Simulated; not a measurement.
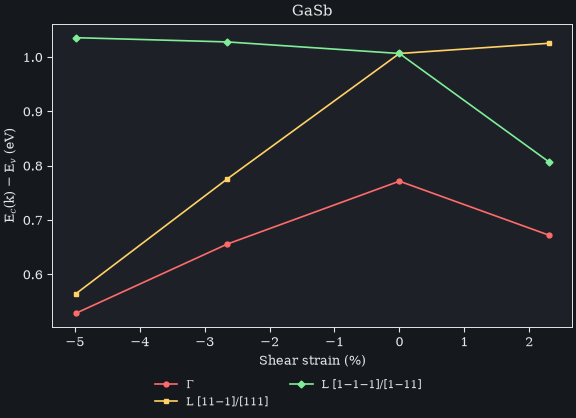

Lowest conduction level at each named k point, counted from the valence-band top at Γ.

System: zincblende GaSb, space group F-43m (No. 216), 2 atoms in the primitive cell, relaxed with r2SCAN; unstrained, cubic a = 6.132 Å. The cell is sheared in the xy plane (engineering strain), and the atoms are relaxed again with r2SCAN. Points keep the names of the unstrained cell; those that the strain makes unlike carry their directions on the cubic axes x, y, z. Computed with an electronic-structure code: HSE06, built-in PAW set, no spin polarisation, no spin-orbit coupling, 6×6×6 k mesh, 420 eV cutoff, Fermi-Dirac smearing of 0.02 eV.

> How does the strain split the L points of the conduction band?

Unstrained, the L points are equivalent. At −4.98 % the lowest conduction level is 0.56 eV at L [11−1]/[111] and 1.04 eV at L [1−1−1]/[1−11] above the valence top, a splitting of 0.47 eV, or 95 meV for each 1 % of strain on average.

The values:
```csv
strain,Γ (eV),L [11−1]/[111] (eV),L [1−1−1]/[1−11] (eV)
−4.98 %,0.53,0.56,1.04
−2.65 %,0.66,0.78,1.03
0 %,0.77,1.01,1.01
+2.3 %,0.67,1.03,0.81
```

The strain splits the threefold valence top at Γ, and levels count from its highest part. Spin-orbit coupling is left out, which matters for Sb. The PAW data sets were made with another functional. The k mesh is thin for exact exchange.

Run times: 4 timed runs behind this (HSE06 single point; inputs of 2 atoms) took 36 to 74 s of wall time each, on 2 to 4 threads of AMD EPYC 7R13 (Zen 3), where recorded, plus one NVIDIA H100 GPU for one of the runs. Some hosts were shared, so the times are rough. The program was a development build.
